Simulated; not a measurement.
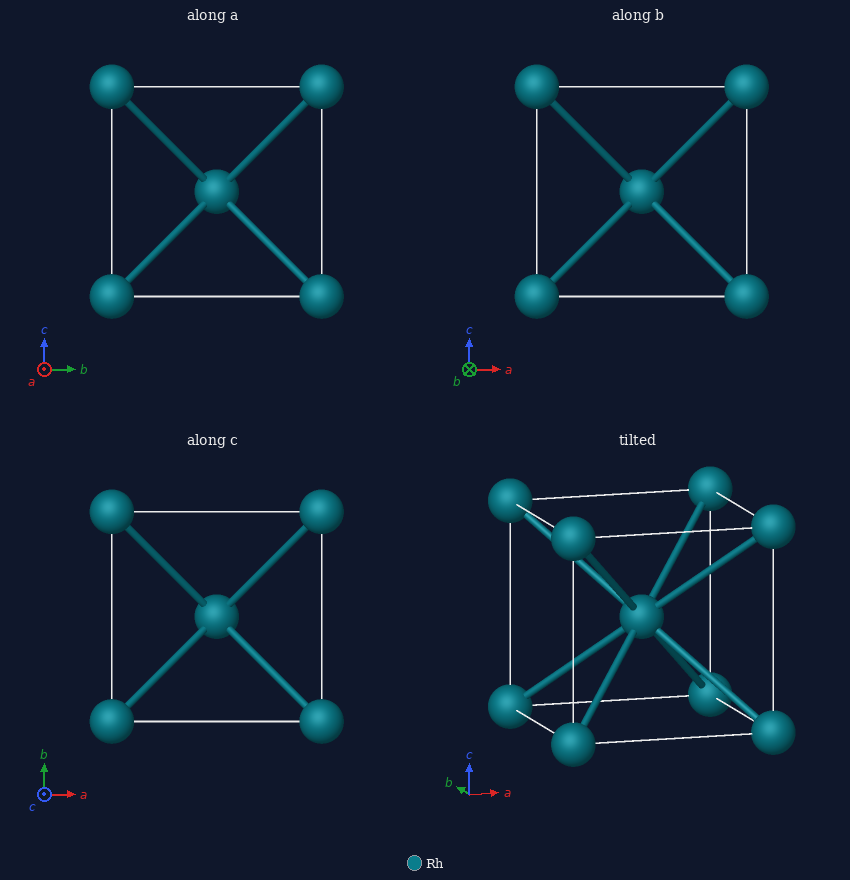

This ball-and-stick model is shown along the a axis, along the b axis, along the c axis and slightly off an axis. One conventional unit cell is framed, with atoms on its boundary repeated.

Lattice parameters: a = 3.0958 Å, b = 3.0958 Å, c = 3.0958 Å, α = 90.000°, β = 90.000°, γ = 90.000°.

Put the structure into a CIF with its space group and independent sites.

Answer.
```cif
data_structure
_symmetry_space_group_name_H-M 'I m -3 m'
_symmetry_Int_Tables_number 229
_cell_length_a 3.0958
_cell_length_b 3.0958
_cell_length_c 3.0958
_cell_angle_alpha 90.000
_cell_angle_beta 90.000
_cell_angle_gamma 90.000
_cell_volume 29.67
loop_
_atom_site_label
_atom_site_type_symbol
_atom_site_symmetry_multiplicity
_atom_site_Wyckoff_symbol
_atom_site_fract_x
_atom_site_fract_y
_atom_site_fract_z
_atom_site_occupancy
Rh1 Rh 2 a 0.0000 0.0000 0.0000 1
```

The initial geometry was a structure type filled with this element by a generator (whether the element takes this form wasn't checked). The cell was then strained or its atoms displaced on purpose. It went into a calculation with the program.

At this level of theory the cell isn't at rest (stretched, at -5 GPa), so its distances can differ from those at equilibrium, the more so the softer the solid.

Run time: the run behind this took 13 s of wall time on one thread of Arm Neoverse V1, with a peak memory of 0.34 GiB. Launch command: `dft run input.yaml --threads 1 --pin off --max-ram 2048MiB --backend cpu --events-out ev --progress --plain --runs-dir out`. The host was shared, and the program was a development build.
